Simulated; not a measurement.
DyBi (space group F-43m, No. 216). Coordinates: coordinates from a relaxation with DFT, PBE, PAW with the program's default frozen-core files, scalar-relativistic; the starting structure was generated, so it need not be a known form of this composition.

```xyz
8
Lattice="7.1883 0.0000 0.0000 0.0000 7.1883 0.0000 0.0000 0.0000 7.1883" Properties=species:S:1:pos:R:3 pbc="T T T"
Dy    0.0000    0.0000    0.0000
Bi    1.7971    1.7971    5.3912
Dy    0.0000    3.5941    3.5941
Bi    1.7971    5.3912    1.7971
Dy    3.5941    0.0000    3.5941
Bi    5.3912    1.7971    1.7971
Dy    3.5941    3.5941    0.0000
Bi    5.3912    5.3912    5.3912
```

Bonds are taken as Bi–Dy below 3.5 Å; no other contact counts. The graph is simplified in the usual way: terminal and isolated atoms are pruned, two-connected atoms become edges.

Derive the underlying net.

The result is a uninodal 4-connected, three-periodic net: Dy and Bi are 4-connected nodes. It is the dia net, known from diamond, zinc blende and cristobalite. It is a single net, without interpenetration.

| node | links | point symbol | coordination sequence |
| --- | --- | --- | --- |
| Dy and Bi | 4 | 6⁶ | 4 12 24 42 64 |

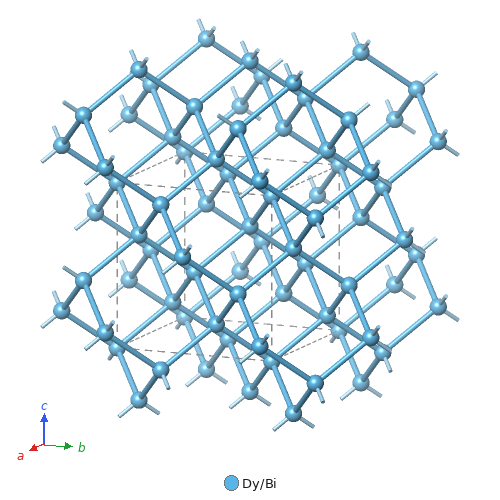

Nodes are coloured by topological kind. Short stubs are edges that leave the cut-out.

Run time: the run behind this (2 atoms in its input) took 8.4 min on one thread (processor not recorded). The command was `dft run input.yaml --threads 1 --pin off --max-ram 3072MiB --backend cpu --events-out ev --progress --plain --runs-dir out`. The program was a development build.
